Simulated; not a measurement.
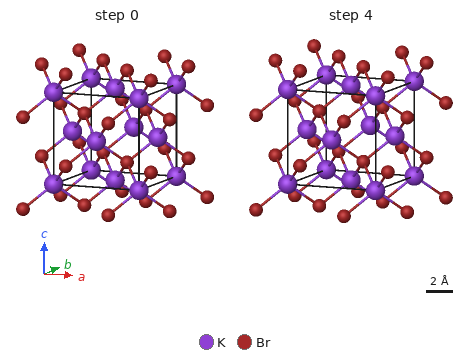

The structure of a crystal of KBr (a generated structure, set up in F-43m) before (left) and after (right) a relaxation, at one scale.

A ball-and-stick model of the conventional cell (4 times the calculation's cell), seen slightly off an axis. Lengths and directions refer to the drawn axes.

All numbers below come from DFT PBE, scalar-relativistic, plane waves, PAW.

Input
```yaml
crystal:
  lattice:
    - [0.0, 3.60975377, 3.60975377]
    - [3.60975377, 0.0, 3.60975377]
    - [3.60975377, 3.60975377, 0.0]
  atoms:
    - { symbol: K, position: [0.0, 0.0, 0.0] }
    - { symbol: Br, position: [0.25, 0.25, 0.25] }
basis:
  ecutwfc: 420
kpoints:
  mp_grid: { grid: [6, 6, 6] }
hamiltonian:
  xc: pbe
scf:
  occupations: { method: gaussian, width: 0.02 }
output:
  forces: true
  stress: true
  eigenvalues: true
relax:
  adjacent_minimum: "off"
  f_tol: 0.01
  max_steps: 80
  cell: { stress_tol: 0.05 }
```

Run as
```bash
dft run input.yaml --threads 1 --pin off --max-ram 2560MiB --backend cpu --events-out ev --progress --plain --runs-dir out
```

Question: Describe what moved and what it gained.

Answer: The atoms keep their places relative to the cell (all moves are under 0.005 Å). The volume changes by +9.5 %, with a = b = c 7.220 → 7.441 Å (+3.1 %). Some distances before and after: K1–Br2 3.126 → 3.222 Å. The space group stays F-43m (No. 216). Over 3 accepted moves (4 points after the start) the energy falls by 26.4 meV per cell of the calculation. All forces vanish by symmetry, so only the cell relaxes. The pressure goes from 1.03 to 0.00 GPa. The SCF was repeated once at an unchanged geometry on a basis and grid sized afresh for the cell, which shifted the energy by 0.1 meV per cell of the calculation at most.

Timing: the PBE cell relaxation behind this (2 atoms in its input) needed 13 s on one thread of Arm Neoverse V1, with a peak memory of 0.33 GiB. The host was shared with other jobs. The program was a development build.
